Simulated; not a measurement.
Fe2Pt3

Input

```
crystal:
  lattice:
    - [1.373686, 0.793098, 11.0850816]
    - [-1.373686, 0.793098, 11.0850816]
    - [0.0, -1.5861959, 11.0850816]
  atoms:
    - { symbol: Fe, position: [0.899092, 0.899092, 0.899092], spin: 3.3 }
    - { symbol: Fe, position: [0.100908, 0.100908, 0.100908], spin: 3.3 }
    - { symbol: Pt, position: [0.296032, 0.296032, 0.296032], spin: 0.31 }
    - { symbol: Pt, position: [0.5, 0.5, 0.5], spin: 0.34 }
    - { symbol: Pt, position: [0.703968, 0.703968, 0.703968], spin: 0.31 }
basis:
  ecutwfc: 420
kpoints:
  mp_grid: { grid: [18, 18, 18] }
hamiltonian:
  xc: pbe
scf:
  occupations: { method: gaussian, width: 0.1 }
output:
  forces: true
  stress: true
  eigenvalues: true
  populations: true
  write_density: true
  write_potential: true
  elf: true
  volumetric_format: npy
magnetization:
  spin_polarized: true
relax:
  adjacent_minimum: "off"
  f_tol: 0.01
  max_steps: 80
  cell: { stress_tol: 0.05 }
```

Run with:

```sh
dft run input.yaml --threads 4 --pin off --max-ram 8192MiB --backend cpu --events-out ev --progress --plain --runs-dir out
```

Below, planes, directions and counts refer to the conventional cell (a = 2.75 Å, b = 2.75 Å, c = 33.26 Å, α = 90.00°, β = 90.00°, γ = 120.00°).

Space group R-3m; a structure generated by program, which may or may not match a known phase; spin-polarised.

Theory: DFT PBE, scalar-relativistic, plane waves, PAW.

Question: Predict the valence pseudo-density, electron localisation function and spin density between the atoms.

Answer: Fe–Fe (2.75 Å): the density is about 0.22 e/Å³ at the midpoint; the ELF is about 0.25 at the midpoint; no localised pair shows between them.
Pt–Pt (2.75 Å): ρ is about 0.4 e/Å³ halfway; the ELF is about 0.30 at the midpoint (no localised pair shows between them).
The largest spin moments sit on Fe: +3.0 μB (×6) in one cell of 15 atoms, with smaller moments on other sites: Pt (up to +0.34 μB): parallel main moments (a ferromagnetic arrangement) in this solution. The cell of the calculation (5 atoms) carries 6.9 μB of net spin moment.

Question: Does the calculation make it a metal, or give it a gap?

Answer: It is metallic or semimetallic at this level of theory: no gap opens.

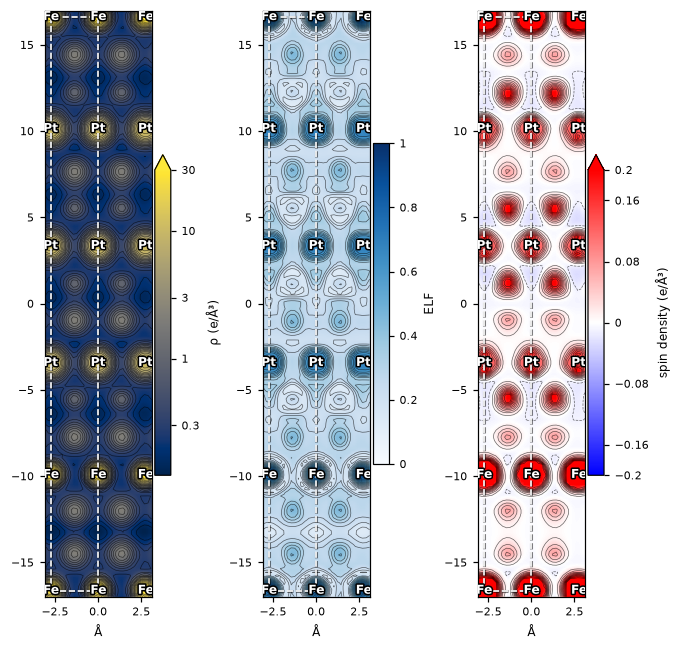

Computed valence pseudo-density, electron localisation function and spin density on the (100) plane of the conventional cell, in this order. Atoms just off the plane (Fe, 0.8 Å away and Pt, 0.8 Å away) can leave unmarked features too.

The density is the valence pseudo-density of a PAW calculation; it isn't the true density close to the nuclei.

The PBE cell relaxation behind this (5 atoms in its input) took 1.9 min on 4 threads of Intel Xeon 6975P-C (Granite Rapids), with a peak memory of 3.1 GiB. The host was shared, and the program was a development build.
